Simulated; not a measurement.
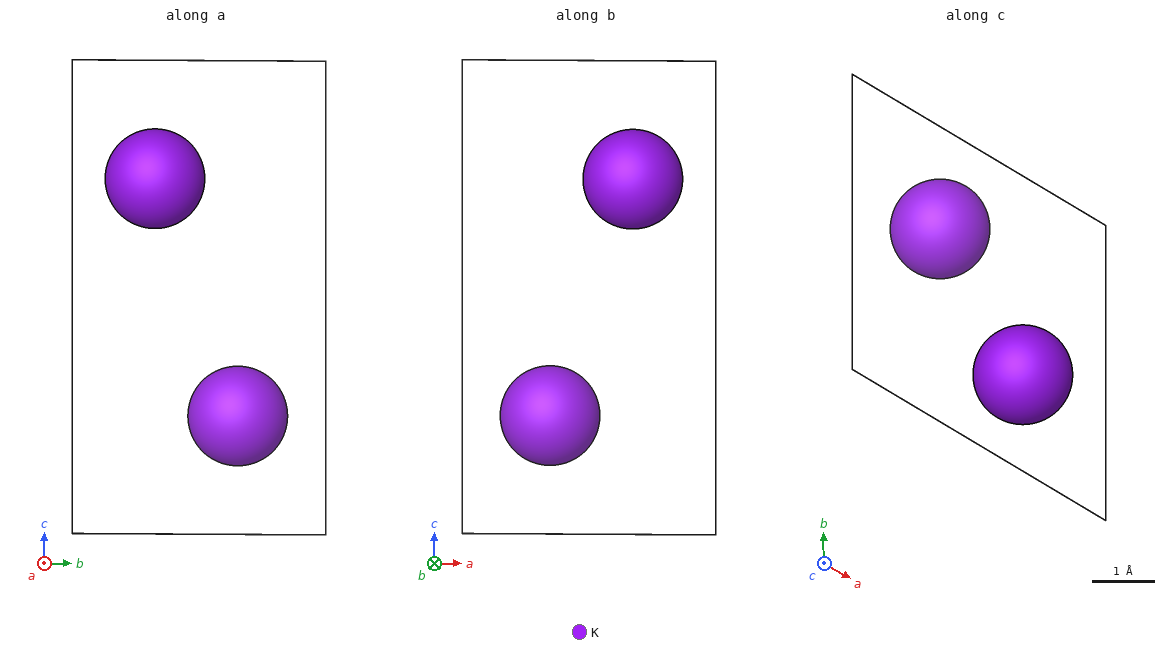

A spheres-only rendering, viewed along the a axis, along the b axis and along the c axis. The lines enclose the unit cell; boundary atoms appear with their images.

Lattice parameters: a = 4.760 Å, b = 4.760 Å, c = 7.641 Å, α = 90.18°, β = 90.18°, γ = 120.82°. Put a along x and b in the xy plane.

Set out the cell and atoms as a POSCAR file, with free fractional coordinates to two decimals.

```
K
1.0
     4.760    0.000    0.000
    -2.439    4.088    0.000
    -0.024   -0.043    7.641
K
2
Direct
  0.35 0.65 0.25
  0.67 0.33 0.75
```

The model was built from a structure type filled with this element by a generator (whether the element takes this form wasn't checked). Earlier steps of the study may have refined or changed the cell and positions. It went into a calculation with the program.

The RPBE equation of state behind this (2 atoms in its input) took 14 s on 2 threads (processor not recorded). The program was a development build.
